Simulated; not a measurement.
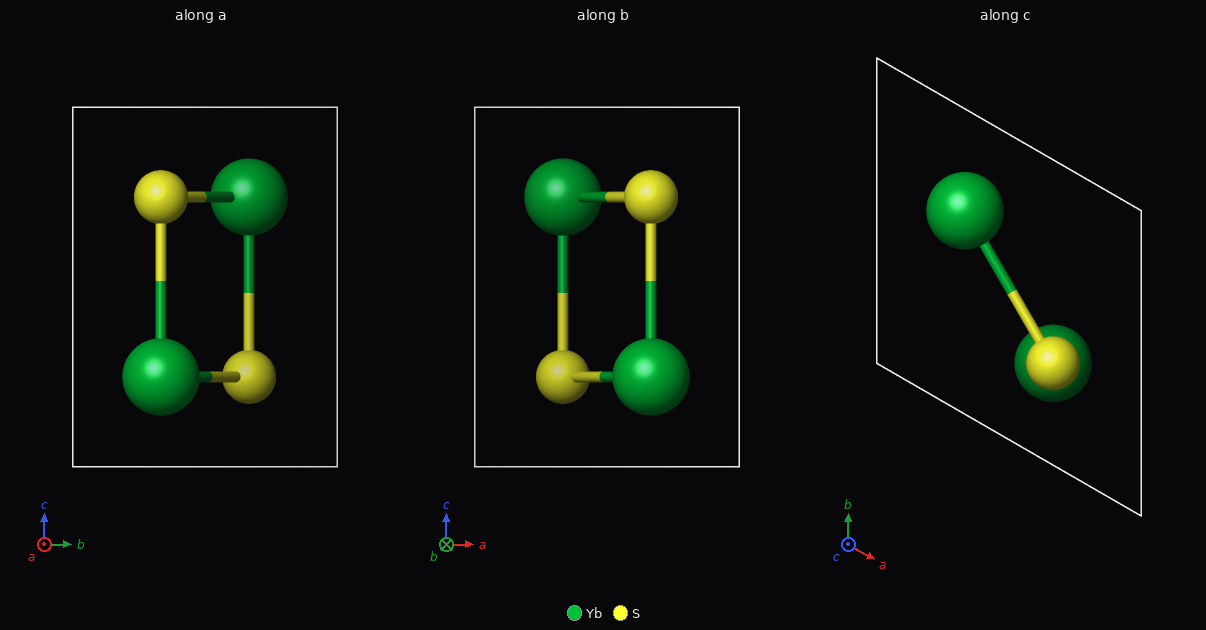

Structure drawing (ball-and-stick), viewed along the a axis, along the b axis and along the c axis. One conventional unit cell is framed, with atoms on its boundary repeated.

Lattice parameters: a = 4.7335 Å, b = 4.7335 Å, c = 5.5713 Å, α = 90.000°, β = 90.000°, γ = 120.000°.

### From the views, write a CIF with its space group and independent sites.

```cif
data_structure
_symmetry_space_group_name_H-M 'P 63/m m c'
_symmetry_Int_Tables_number 194
_cell_length_a 4.7335
_cell_length_b 4.7335
_cell_length_c 5.5713
_cell_angle_alpha 90.000
_cell_angle_beta 90.000
_cell_angle_gamma 120.000
_cell_volume 108.11
loop_
_atom_site_label
_atom_site_type_symbol
_atom_site_symmetry_multiplicity
_atom_site_Wyckoff_symbol
_atom_site_fract_x
_atom_site_fract_y
_atom_site_fract_z
_atom_site_occupancy
Yb1 Yb 2 d 0.3333 0.6667 0.7500 1
S1 S 2 c 0.3333 0.6667 0.2500 1
```

Starting structure: a structure type filled with these elements by a generator (whether the compound takes this form wasn't checked). Earlier steps of the study may have refined or changed the cell and positions. The program was used for an electronic-structure calculation on it.

The run behind this (4 atoms in its input) took 96 s on one thread (processor not recorded). The program was a development build.
